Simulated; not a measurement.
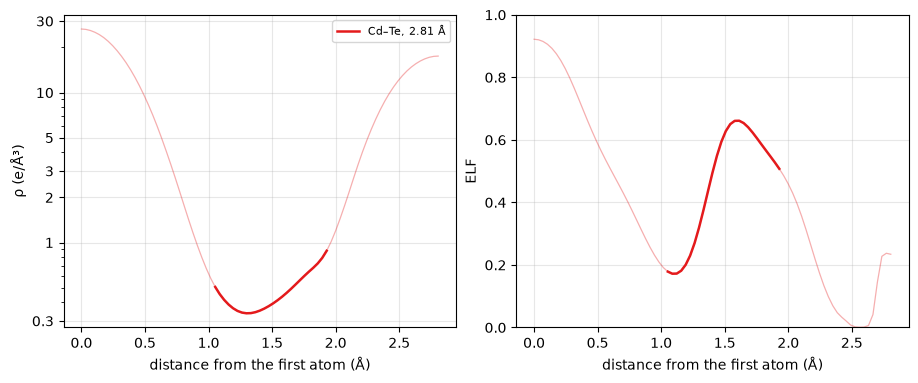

The picture shows: CdTe. Valence pseudo-density and electron localisation function along straight lines between neighbouring atoms. Thin, pale parts lie inside the atomic spheres.

Space group F-43m; a generated structure, not necessarily the stable one.

These are results of an electronic-structure code, DFT PBE, spin-orbit coupling, plane waves, PAW, not measurements.

Core electrons are frozen (PAW), and the valence fields are smoothed inside the atomic spheres.

**What can be read from the curves?**

Cd–Te (2.81 Å): ρ is about 0.35 e/Å³ halfway; the ELF is about 0.50 at the midpoint.

Cost: the PBE single point with spin-orbit coupling behind this needed 13 s of wall time on 4 threads of Arm Neoverse N1. Shared host; development build.
